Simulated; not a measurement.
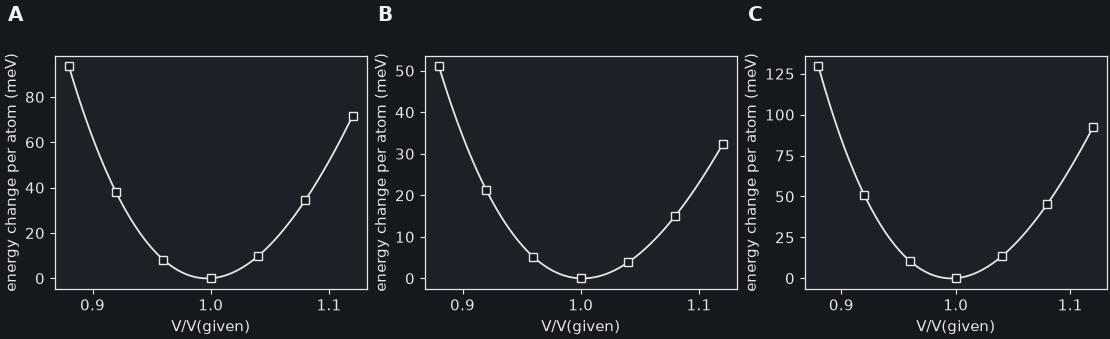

Each panel shows the energy change per atom against V/V(given) for one of these solids: Co, Fm-3m (No. 225), 10.8 Å³/atom; Si, P6_3/mmc (No. 194), 16.6 Å³/atom; Ti, Fm-3m (No. 225), 17.8 Å³/atom.

Method: plane-wave DFT, scalar-relativistic PAW made under PBE with cores redone for the functional, no dispersion; the given relaxed cell is scaled uniformly, energy at zero smearing counts from the unscaled cell, pressure at the given Fermi-Dirac smearing is positive in compression. Level: BLYP, no spin polarisation.

> Which panel belongs to which solid?

A is Ti (energy change per atom from 0.00 meV to 93.50 meV, V0 17.77 Å³/atom, B0 102 GPa); B is Si (energy change per atom from 0.00 meV to 51.06 meV, V0 16.59 Å³/atom, B0 53.9 GPa); C is Co (energy change per atom from 0 meV to 130 meV, V0 10.76 Å³/atom, B0 223 GPa).

For Co, limits of the calculation: held non-magnetic: a magnetic state may lie lower.

Time and hardware: 21 timed runs behind this (BLYP equation of state) took 0.45 to 2.4 s of wall time each (median 1.3 s), on 2 threads of Intel Xeon 6975P-C (Granite Rapids) or Intel Xeon Platinum 8488C (Sapphire Rapids), where recorded. Some hosts were shared, so the times are rough. The program was a development build.
